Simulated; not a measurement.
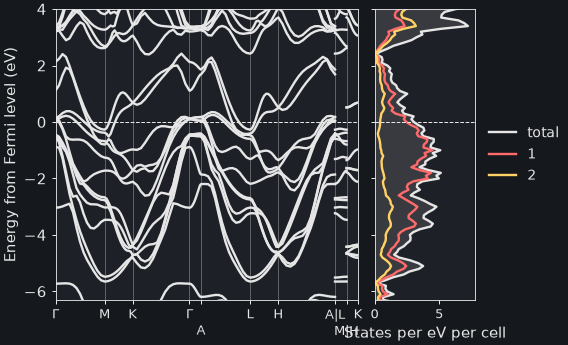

Band structure and density of states. Energies are counted from the Fermi level. The partial curves are projected on Löwdin-orthogonalised atomic shells.

Structure: SiTe2, space group P-3m1, 6 atoms in the cell; a = 3.74 Å, b = 3.74 Å, c = 13.73 Å, α = 90.00°, β = 90.00°, γ = 120.00°.

Level of theory: DFT PBEsol, scalar-relativistic, plane waves, PAW, no spin polarisation, 12×12×4 k mesh, Gaussian smearing of 0.1 eV.

The numbered curves are projections. Which is which? The candidates: Si, Te.

1 is Te; 2 is Si.

Does this material conduct, going by its bands?

A metal: 6 bands cross the Fermi level along this path.

The structure is an invented one, so it need not be a known or stable phase.

The PBEsol single point behind this (6 atoms in its input) took 4.5 min on one thread of Intel Xeon at 2.5 GHz (Skylake/Cascade Lake), with a peak memory of 0.91 GiB. The host was shared with other jobs. The program was a development build.
